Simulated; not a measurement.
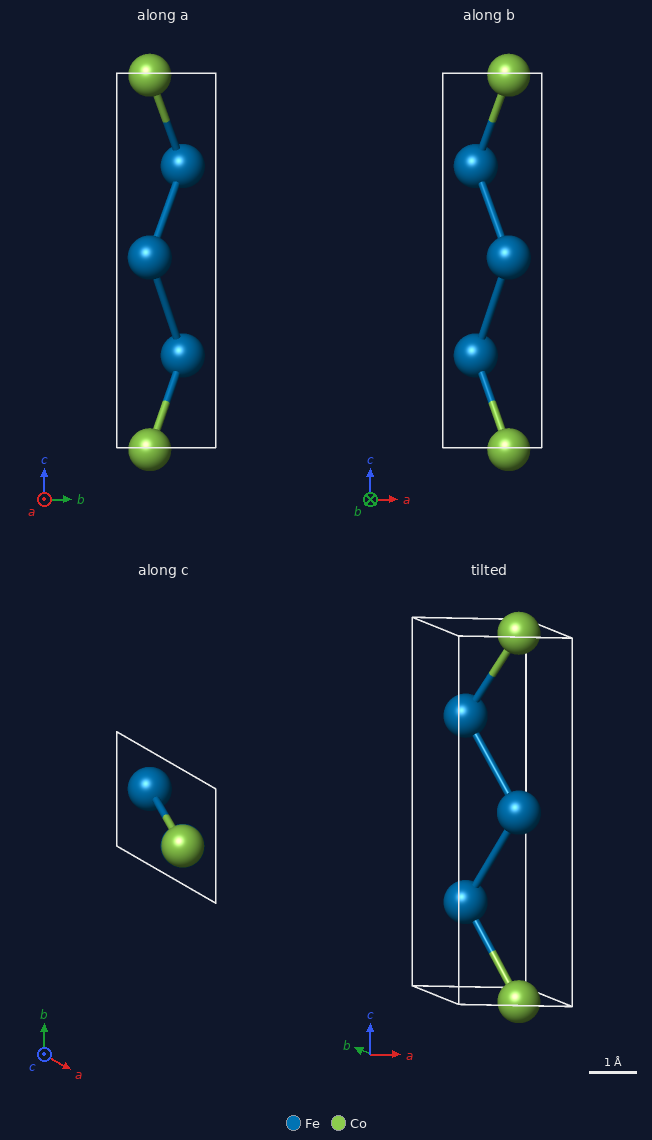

Ball-and-stick drawing of the structure, looking along the a axis, along the b axis, along the c axis and slightly off an axis. The lines enclose the conventional unit cell; boundary atoms appear with their images.

Lattice parameters: a = 2.473 Å, b = 2.473 Å, c = 8.103 Å, α = 90.00°, β = 90.00°, γ = 120.00°. Put a along x and b in the xy plane.

> Record the structure as a POSCAR file, with free fractional coordinates to two decimals.

```
Fe Co
1.0
     2.473    0.000    0.000
    -1.236    2.141    0.000
     0.000    0.000    8.103
Fe Co
3 1
Direct
  0.3333 0.6667 0.75
  0.3333 0.6667 0.25
  0.6667 0.3333 0.51
  0.6667 0.3333 0.99
```

The model was built from a structure type filled with these elements by a generator (whether the compound takes this form wasn't checked). This is the structure after a relaxation with DFT PBE, scalar-relativistic, plane waves, PAW.

Timing: the PBE cell relaxation behind this (4 atoms in its input) took 6.9 min of wall time on 4 threads of Arm Neoverse V2, with a peak memory of 1.2 GiB. The host was shared with other jobs. The program was a development build.
